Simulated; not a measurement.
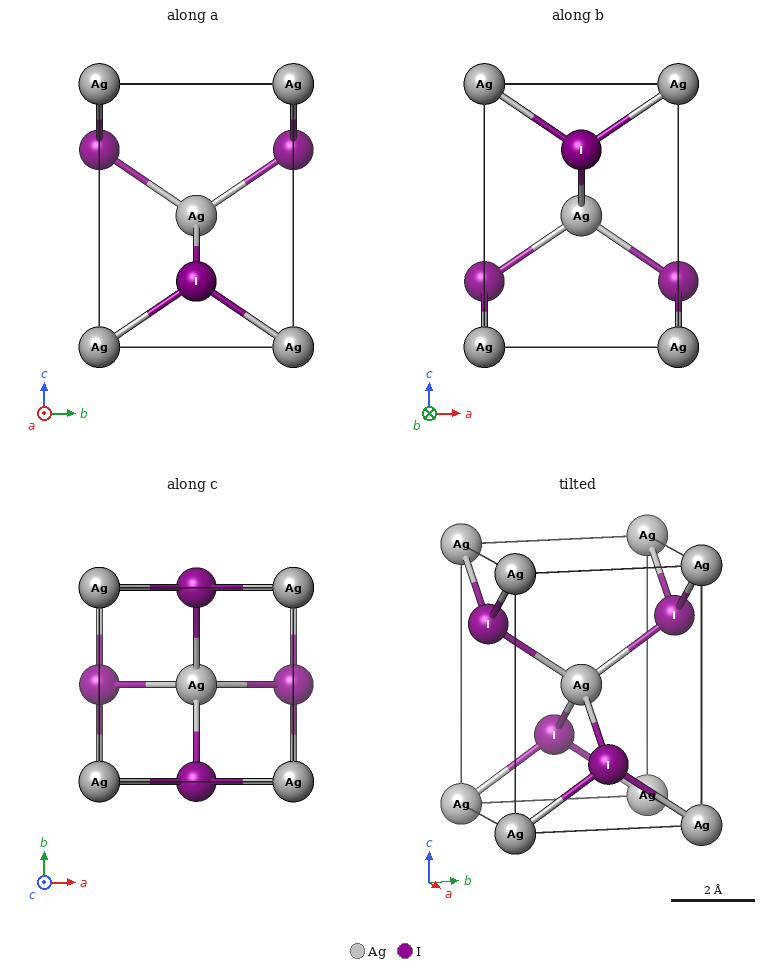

Drawn in the ball-and-stick manner and seen along the a axis, along the b axis, along the c axis and slightly off an axis. Thin lines show the conventional unit cell, with boundary atoms drawn in all their periodic places.

Lattice parameters: a = 4.721 Å, b = 4.721 Å, c = 6.407 Å, α = 90.00°, β = 90.00°, γ = 90.00°.

### Express the structure as a table of Wyckoff sites.

Space group I-4m2 (No. 119).
```tsv
atom	site	x	y	z
Ag	2a	0.0000	0.0000	0.0000
I	2c	0.5000	0.0000	0.7500
```

The structure was taken from a structure type filled with these elements by a generator (whether the compound takes this form wasn't checked). The cell was then strained or its atoms displaced on purpose. It was run through an electronic-structure code as a DFT input.

Timing: the HSE06 single point behind this (2 atoms in its input) took 2.2 min of wall time on 4 threads (processor not recorded). The program was a development build.
